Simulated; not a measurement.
## Single-point calculation, with input and output: Ru

Ru (4 atoms in the cell), computed with DFT PBE, scalar-relativistic, plane waves, PAW, spin-polarised.

The structure was made by a generator, so it may or may not be a known phase. Figures and captions count atoms from 1; the log counts them from 0 in places.

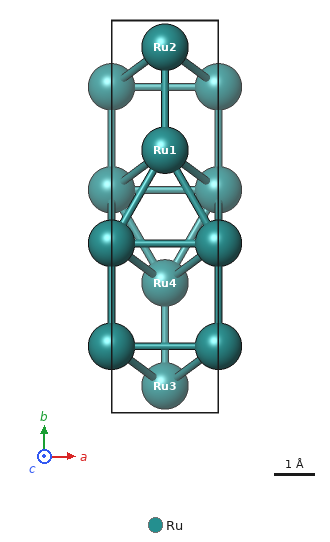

Figure 1. The structure (ball-and-stick view of the cell 2 times as large as that of the calculation, set on its symmetry axes, along the c axis; atoms are numbered from 1 in the order of the input). An atom can appear more than once, as a periodic image.

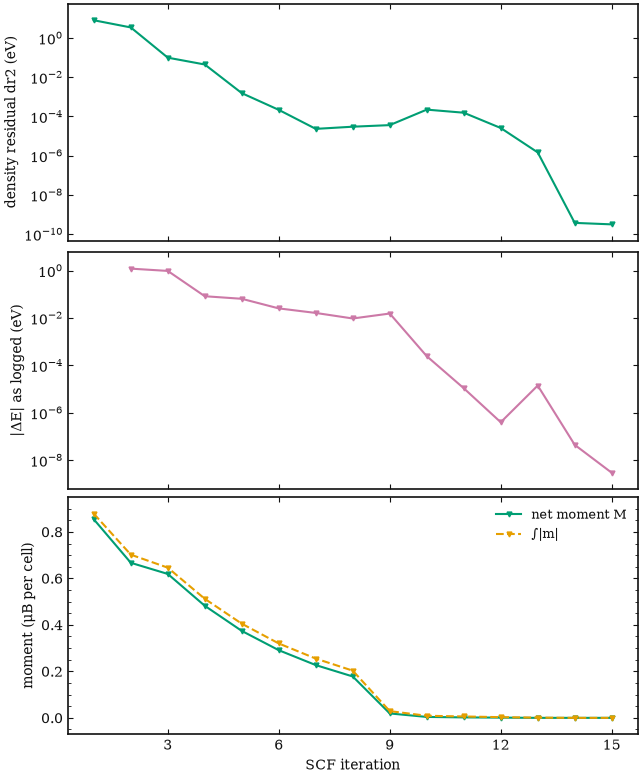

Figure 2. Convergence of the self-consistent field: density residual dr2, size of the energy change and magnetic moment against the SCF iteration. The residual comes down, with one marked jump up, by a factor of about 6, at step 10. The net moment goes from 0.9 to 0.0 μB per cell, and ∫|m| falls to zero.

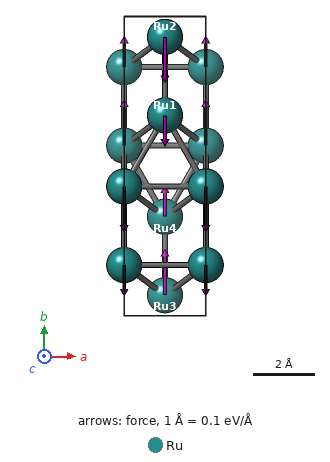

Figure 3. Forces on the atoms as pink arrows (ball-and-stick view of the cell 2 times as large as that of the calculation, set on its symmetry axes, along the c axis; atoms are numbered from 1 in the order of the input). The largest act on Ru2, Ru3 (0.15 eV/Å); Ru1, Ru4 (0.10 eV/Å). The geometry is not a stationary point of this energy.

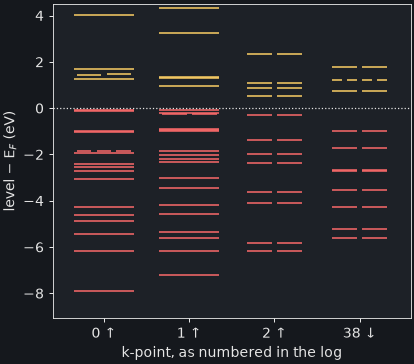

Figure 4. Kohn–Sham levels near the Fermi level (dotted) at the few k-points that the log prints; levels within 0.02 eV of each other stand side by side. The system is metallic on the full mesh.

The input that produced these results follows, with the program's output.

**Input file**
```yaml
crystal:
  lattice:
    - [1.3512620845, -4.9572046846, 0.0]
    - [1.3512620845, 4.9572046846, 0.0]
    - [0.0, 0.0, 4.187243935]
  atoms:
    - { symbol: Ru, position: [0.830759835, 0.169240165, 0.75], spin: 1.0 }
    - { symbol: Ru, position: [0.5681940804, 0.4318059196, 0.75], spin: 1.0 }
    - { symbol: Ru, position: [0.4318059196, 0.5681940804, 0.25], spin: 1.0 }
    - { symbol: Ru, position: [0.169240165, 0.830759835, 0.25], spin: 1.0 }
basis:
  ecutwfc: 420
kpoints:
  mp_grid: { grid: [6, 6, 4] }
hamiltonian:
  xc: pbe
scf:
  occupations: { method: gaussian, width: 0.1 }
  lower_state_search: "off"
output:
  forces: true
  stress: true
  eigenvalues: true
  populations: true
magnetization:
  spin_polarized: true
```

Command:
```bash
dft run input.yaml --threads 1 --pin off --max-ram 2560MiB --backend cpu --events-out ev --progress --plain --runs-dir out
```

**The program's output**
```
Engine: dft, x86_64-unknown-linux-gnu
Pseudopotentials: kind: paw
Pseudopotential: Ru, paw, valence charge 16, recommended cutoff 420 eV (normal), Ru.paw
Functional definition: PBE
  parameter kappa = 0.804
  parameter beta = 0.06672455060314922
  exchange = pbe_x(kappa = kappa, mu = beta*pi^2/3)
  correlation = pbe_c(beta = beta)
Crystal: 4 atoms, lattice volume = 56.096 Å³
Basis set: ecut = 420 eV, 1113 PW (Γ), exchange–correlation on 72×72×60 points (8 copies of the dense FFT grid, shifted against one another)
Bands: 41, of which v1, the nominal top of the filled ones, is band 32 counted from 1 (31 counted from 0)
Symmetry: 8 space group operations
Space group: Cmcm (ITA 63), of the structure as read, at distance tolerance 3.8e-5 Å
Magnetic group: BNS 63.457 (UNI 555), of the structure as read, at distance tolerance 3.8e-5 Å
k-points: 39 of 144
Non-local potential: Ru, projectors of the file, l = 0: 3, l = 1: 2, l = 2: 2, l = 3: 1
PAW form: soft (Blöchl's): semilocal exchange-correlation on the pseudo side does not see the compensation charge
PAW one-centre angular grid: Ru, 590 points (default); XC on 64 Gauss nodes
Initial density: superposition of atomic densities (chi_scale 0.1, normalization cell)
Starting moments: Σ|m| = 4 μB on 4 of 4 sites
Initial wavefunctions: pseudopotential atomic-orbital guess
Functional: x = pbe(κ = 0.804, μ = 0.2195149727645171), c = pbe(β = 0.06672455060314922)
SCF iter   1: F=—  HF=-23516.028256 eV  |F-HF|=—  |Δ(HF+E_count)|=         —  Δρ=1.06e-1 (↑1.06e-1 ↓3.94e-2)  dr2=7.93e0  dr2_m=1.44e0  M=0.854 μB ∫|m|=0.878 μB  β_m=0.30  ethr=3.10e-3  ⟨swp⟩=5.5  Hψ=10942  notcnv=0
preconditioner: auto → Kerker (q_TF=auto, 2.789 Å⁻¹)  [metal: Δε(μ)=0.007 eV  Ē_g=6.764 eV  σ=0.100 eV  W_gap=0.04  n_scr=14 (ndim 8)  ℏωp=28.0 eV  f_vac=0.000  D(μ)=3.10/eV (n_scr^D=32)]
spin=Collinear: Kerker preconditioning applied to the charge; magnetization (m = ρ↑ − ρ↓) channel mixes plain (no charge-response kernel on spin).
SCF iter   2: F=—  HF=-23514.831831 eV  |F-HF|=—  |Δ(HF+E_count)|=    1.20e0  Δρ=7.38e-2 (↑7.38e-2 ↓2.93e-2)  dr2=3.41e0  dr2_m=8.19e-1  M=0.667 μB ∫|m|=0.702 μB  β_m=0.30  ethr=3.10e-3  ⟨swp⟩=2.6  Hψ=5748  notcnv=0  defer=144
SCF iter   3: F=—  HF=-23513.870871 eV  |F-HF|=—  |Δ(HF+E_count)|=   9.61e-1  Δρ=3.13e-2 (↑2.92e-2 ↓3.13e-2)  dr2=9.83e-2  dr2_m=4.23e-1  M=0.619 μB ∫|m|=0.646 μB  β_m=0.30  ethr=3.10e-3  ⟨swp⟩=2.0  Hψ=5624  notcnv=0  defer=144
SCF iter   4: F=—  HF=-23513.953067 eV  |F-HF|=—  |Δ(HF+E_count)|=   8.22e-2  Δρ=2.55e-2 (↑2.13e-2 ↓2.55e-2)  dr2=4.41e-2  dr2_m=2.57e-1  M=0.482 μB ∫|m|=0.512 μB  β_m=0.30  ethr=1.54e-4  ⟨swp⟩=1.0  Hψ=3822  notcnv=0  defer=144
SCF iter   5: F=—  HF=-23514.017208 eV  |F-HF|=—  |Δ(HF+E_count)|=   6.41e-2  Δρ=1.78e-2 (↑1.78e-2 ↓1.72e-2)  dr2=1.53e-3  dr2_m=1.57e-1  M=0.374 μB ∫|m|=0.405 μB  β_m=0.30  ethr=6.90e-5  ⟨swp⟩=2.9  Hψ=5965  notcnv=0  defer=144
SCF iter   6: F=—  HF=-23514.042446 eV  |F-HF|=—  |Δ(HF+E_count)|=   2.52e-2  Δρ=1.37e-2 (↑1.37e-2 ↓1.36e-2)  dr2=2.15e-4  dr2_m=9.62e-2  M=0.291 μB ∫|m|=0.320 μB  β_m=0.30  ethr=2.40e-6  ⟨swp⟩=1.9  Hψ=4130  notcnv=0  defer=144
SCF iter   7: F=—  HF=-23514.058671 eV  |F-HF|=—  |Δ(HF+E_count)|=   1.62e-2  Δρ=1.07e-2 (↑1.07e-2 ↓1.07e-2)  dr2=2.31e-5  dr2_m=5.89e-2  M=0.227 μB ∫|m|=0.255 μB  β_m=0.30  ethr=3.36e-7  ⟨swp⟩=2.0  Hψ=5573  notcnv=0  defer=144
Mixer restart at iter 7: flushing history
spin-set hold released at iteration 7 (site moments contracting): the magnetisation degrees of freedom join the quasi-Newton model from the next iteration; the mixer history was flushed
SCF iter   8: F=—  HF=-23514.068134 eV  |F-HF|=—  |Δ(HF+E_count)|=   9.46e-3  Δρ=8.39e-3 (↑8.39e-3 ↓8.37e-3)  dr2=2.98e-5  dr2_m=3.61e-2  M=0.178 μB ∫|m|=0.203 μB  β_m=0.60  ethr=3.61e-8  ⟨swp⟩=2.5  Hψ=5799  notcnv=0  defer=144
SCF iter   9: F=—  HF=-23514.083447 eV  |F-HF|=—  |Δ(HF+E_count)|=   1.53e-2  Δρ=7.68e-4 (↑7.45e-4 ↓7.68e-4)  dr2=3.59e-5  dr2_m=2.89e-4  M=0.019 μB ∫|m|=0.029 μB  β_m=0.82  ethr=3.61e-8  ⟨swp⟩=3.1  Hψ=7462  notcnv=0  defer=144
SCF iter  10: F=—  HF=-23514.083690 eV  |F-HF|=—  |Δ(HF+E_count)|=   2.43e-4  Δρ=3.62e-4 (↑3.62e-4 ↓2.17e-4)  dr2=2.21e-4  dr2_m=2.00e-5  M=0.004 μB ∫|m|=0.009 μB  β_m=0.87  ethr=3.61e-8  ⟨swp⟩=2.2  Hψ=5640  notcnv=0  defer=144
SCF iter  11: F=—  HF=-23514.083701 eV  |F-HF|=—  |Δ(HF+E_count)|=   1.08e-5  Δρ=2.78e-4 (↑1.62e-4 ↓2.78e-4)  dr2=1.54e-4  dr2_m=8.65e-6  M=0.002 μB ∫|m|=0.006 μB  β_m=0.86  ethr=3.61e-8  ⟨swp⟩=2.0  Hψ=5236  notcnv=0  defer=144
SCF iter  12: F=—  HF=-23514.083700 eV  |F-HF|=—  |Δ(HF+E_count)|=   3.96e-7  Δρ=1.23e-4 (↑5.94e-5 ↓1.23e-4)  dr2=2.56e-5  dr2_m=1.82e-6  M=0.001 μB ∫|m|=0.003 μB  β_m=0.93  ethr=3.61e-8  ⟨swp⟩=2.2  Hψ=4128  notcnv=0  defer=144
SCF iter  13: F=—  HF=-23514.083714 eV  |F-HF|=—  |Δ(HF+E_count)|=   1.40e-5  Δρ=3.13e-5 (↑1.20e-5 ↓3.13e-5)  dr2=1.46e-6  dr2_m=1.14e-7  M=0.000 μB ∫|m|=0.001 μB  β_m=0.96  ethr=3.61e-8  ⟨swp⟩=1.1  Hψ=3090  notcnv=0  defer=144
iter 14 did not close the SCF: its close was put off for a magnetic moment that had not settled (scf_convergence_deferred on its scf_iter line)
SCF iter  14: F=-23514.083714 eV  HF=-23514.083714 eV  |F-HF|=1.60e-9  |Δ(HF+E_count)|=   4.41e-8  Δρ=2.77e-6 (↑2.77e-6 ↓2.49e-6)  dr2=3.74e-10  dr2_m=3.44e-9  M=0.000 μB ∫|m|=0.000 μB  β_m=0.98  ethr=1.56e-10  ⟨swp⟩=8.5  Hψ=13827  notcnv=0
SCF iter  15: F=-23514.083714 eV  HF=-23514.083714 eV  |F-HF|=2.33e-10  |Δ(HF+E_count)|=   2.93e-9  Δρ=6.00e-7 (↑2.17e-7 ↓6.00e-7)  dr2=3.14e-10  dr2_m=5.72e-11  M=0.000 μB ∫|m|=0.000 μB  ethr=1.00e-12  ⟨swp⟩=1.0  Hψ=9091  notcnv=0
WARN: the starting moments were not kept: the SCF closed with an absolute magnetisation of 2.3e-5 μB, where they sum to 4 μB in size (4 sites). That is at most 0.1 of that sum. Measured as dr2_m measures the in/out step, that magnetisation stands 6.6e-11 eV from none, at or under the dr2_threshold of 1.0e-7 eV: it is no larger than a step whose dr2_m would equal this threshold. The system may hold no moment; this SCF shows only that its start led to no more than that. To try another start: raise the starting moments (crystal.atoms[].spin, magnetization.per_species, magnetization.initial_magnetization, or on a non-collinear deck that types none of these the spinor_matrix: blocks that start its atoms; where the total moment is fixed, keep their sum and leave initial_magnetization as it is; typed ones take the place of any that the run laid by itself, positive ones on a crystal's lanthanoids without a Hubbard term where scf.initial_density.shell_occupations: [] is typed) or, if the notice of its spin-set hold's release reads "site moments contracting" or "site moments show no strong build", lengthen the hold (scf.mixing.spin_hold: { on: { confirm: 4 } }). Each may lead to a state that holds a moment. A second SCF, from the converged charge density, with the starting moments and any scf.initial_density.shell_occupations laid on it anew, would have followed, and was not run: the deck does not ask for one (magnetization.retry_lost_moments is false, the default). To let it run, set magnetization.retry_lost_moments: true and run the deck again, where that key's refused combinations let it; where memory then withholds it, that run's warning says so.
SCF 1 converged in 15 iterations: F = -23514.083714 eV  dr2 = 3.14e-10
  greatest PAW one-centre occupation: 0.998 electrons in one spin orbital (limit 2), on the Ru atom at site 2 (counted from 0), in its partial waves of l = 0
SCF converged after 15 iterations
Magnetization: 0.0000 μB (32.0000 up, 32.0000 down)
Absolute magnetization: 0.0000 μB (∫|ρ↑−ρ↓|, with the PAW one-centre terms)
Spin contamination: 0.0000 ħ² per cell (⟨S²⟩ above its minimum at these occupations)
Per-site moments (μB) at R_I (Å): [(5.784451583802443e-6, 1.0738135556928896), (-4.28395035061171e-6, 1.0280870145616965), (-4.283950350615687e-6, 1.0280870145616965), (5.784451583755962e-6, 1.0738135556928896)]
Free energy (F): -23514.083714 eV
Harris-Foulkes:  -23514.083714 eV  (|F-HF|=2.33e-10)
Internal energy: -23514.069174 eV  (E = F + TS)
E sigma→0 (E₀):  -23514.076444 eV
Entropy (-TS):   -0.014540 eV (-3.635 meV/atom)
Fermi energy:    22.724687 eV
--- Per-component energies (eV) ---
  E_band       = -265.233010
  E_kinetic    = 2055.093695
  E_local      = -5226.688210  (includes V_loc(G=0)·N_el)
  E_nonlocal   = 1372.685689
  E_hartree    = 1688.091223
  E_xc         = -761.365185
  E_vxc        = -955.781543  (∫ρ·V_xc dr)
  E_paw        = -13842.987087  (= ΣΔE_a)
  E_vpaw       = -886.724389  (= ΣTr[D̂ρ^β])
  E_aug_tail   = -0.000736  (compensation charges beyond the density's cutoff)
  E_ewald      = -8798.898562
  E_smearing   = -0.014540  (= −TS)
  E_closure    = 0.000000  (closes the sum)
  Σ components = -23514.083714   (vs F -23514.083714, Δ=0.00e0)
--- Forces (eV/Å), atoms counted from 1 ---
  atom   1  Ru     0.00000000    -0.10496105     0.00000000
  atom   2  Ru     0.00000000    -0.15425006     0.00000000
  atom   3  Ru     0.00000000     0.15425006     0.00000000
  atom   4  Ru     0.00000000     0.10496105     0.00000000
  max |Σ_I F_I| component: 1.39e-17 eV/Å
--- Stress (GPa, compression-positive) ---
        0.156384       0.000000       0.000000
        0.000000      -0.002077       0.000000
        0.000000       0.000000       0.144743
  P = ⅓ Tr σ = 0.0997 GPa (0.997 kbar)
--- Band table (eV; the first three rows and the last of 78) ---
  k-point 0 ↑: bands = ["-50.5152", "-50.3328", "-50.2246", "-50.2161", "-21.0088", "-20.7570", "-20.6323", "-20.3911", "-20.1981", "-20.1554", "-20.0792", "-20.0507", "-19.9128", "-19.8533", "-19.8469", "-19.8436", "14.8283", "16.5509", "17.3036", "17.8670", "18.1289", "18.4491", "19.6823", "20.0083", "20.2039", "20.2943", "20.7917", "20.8649", "20.8658", "20.8774", "21.6802", "21.7185", "22.6030", "22.6367", "24.0045", "24.1684", "24.1874", "24.4060", "26.7381", "27.7888", "33.1414"]
  k-point 1 ↑: bands = ["-50.4855", "-50.3528", "-50.2304", "-50.2207", "-20.9439", "-20.8709", "-20.6444", "-20.2398", "-20.1668", "-20.1019", "-20.0705", "-20.0192", "-20.0097", "-19.9299", "-19.8710", "-19.8645", "15.5202", "16.5338", "17.1047", "17.3620", "18.1432", "18.5530", "19.2552", "19.7221", "20.4173", "20.5331", "20.7169", "20.8830", "21.7271", "21.7965", "21.8338", "22.4622", "22.4657", "22.5008", "22.6388", "23.6847", "24.0337", "24.0685", "25.9699", "27.0735", "33.0550"]
  k-point 2 ↑: bands = ["-50.4154", "-50.4154", "-50.2296", "-50.2296", "-20.9426", "-20.9426", "-20.3745", "-20.3745", "-20.1011", "-20.1011", "-20.0990", "-20.0990", "-19.9300", "-19.9300", "-19.9208", "-19.9208", "16.5603", "16.5603", "16.9178", "16.9178", "18.6220", "18.6220", "19.0889", "19.0889", "20.3384", "20.3384", "20.7371", "20.7371", "21.3326", "21.3326", "22.4376", "22.4376", "23.2468", "23.2468", "23.6174", "23.6174", "23.8063", "23.8063", "25.0755", "25.0755", "32.5151"]
  k-point 38 ↓: bands = ["-50.4030", "-50.4030", "-50.2424", "-50.2424", "-20.7607", "-20.7607", "-20.4457", "-20.4457", "-20.1156", "-20.1156", "-20.1137", "-20.1137", "-20.0386", "-20.0386", "-19.9056", "-19.9056", "17.1238", "17.1238", "17.5190", "17.5190", "18.4620", "18.4620", "19.1854", "19.1854", "20.0289", "20.0289", "20.0534", "20.0534", "21.0016", "21.0016", "21.7584", "21.7584", "23.4749", "23.4749", "23.9341", "23.9341", "23.9415", "23.9415", "24.5215", "24.5215", "36.0761"]
--- Löwdin populations: 4 sites ---
  site symbol       q [e]    m [muB]
     0     Ru     15.9364     0.0000
     1     Ru     15.8812    -0.0000
     2     Ru     15.8812    -0.0000
     3     Ru     15.9364     0.0000
  spilling = 0.005699 (of n_electrons = 64.000000)
```

**File populations.tsv**
```
# site	symbol	l	j	q_up	q_dn
# orbitals = lowdin
# n_electrons = 64.000000
# spilling = 0.005699
0	Ru	0_4S	-	0.980722	0.980722
0	Ru	0_5S	-	0.396166	0.396167
0	Ru	1_4P	-	2.997360	2.997360
0	Ru	2_4D	-	3.593959	3.593953
1	Ru	0_4S	-	0.977345	0.977345
1	Ru	0_5S	-	0.395492	0.395492
1	Ru	1_4P	-	2.996792	2.996792
1	Ru	2_4D	-	3.570974	3.570978
2	Ru	0_4S	-	0.977345	0.977345
2	Ru	0_5S	-	0.395492	0.395492
2	Ru	1_4P	-	2.996792	2.996792
2	Ru	2_4D	-	3.570974	3.570978
3	Ru	0_4S	-	0.980722	0.980722
3	Ru	0_5S	-	0.396166	0.396167
3	Ru	1_4P	-	2.997360	2.997360
3	Ru	2_4D	-	3.593959	3.593953
```

**Summary**

```tsv
quantity	value
outcome	converged
space group (tolerance 0.01 Å)	Cmcm (63)
electrons treated	64
free energy	−23514.0837 eV
Fermi energy	22.725 eV
gap on the k-point mesh	none (metallic)
net moment of the cell	0.00 μB
integrated absolute moment	0.00 μB
pressure	0.10 GPa
largest force (length of the vector)	0.154 eV/Å
hardware	1 thread of Intel Xeon @ 2.50GHz (Skylake/Cascade Lake), 189 GiB of memory available, shared host
wall time	36 s
peak memory	0.45 GiB
```

Warnings of the run: starting moments were lost or changed.
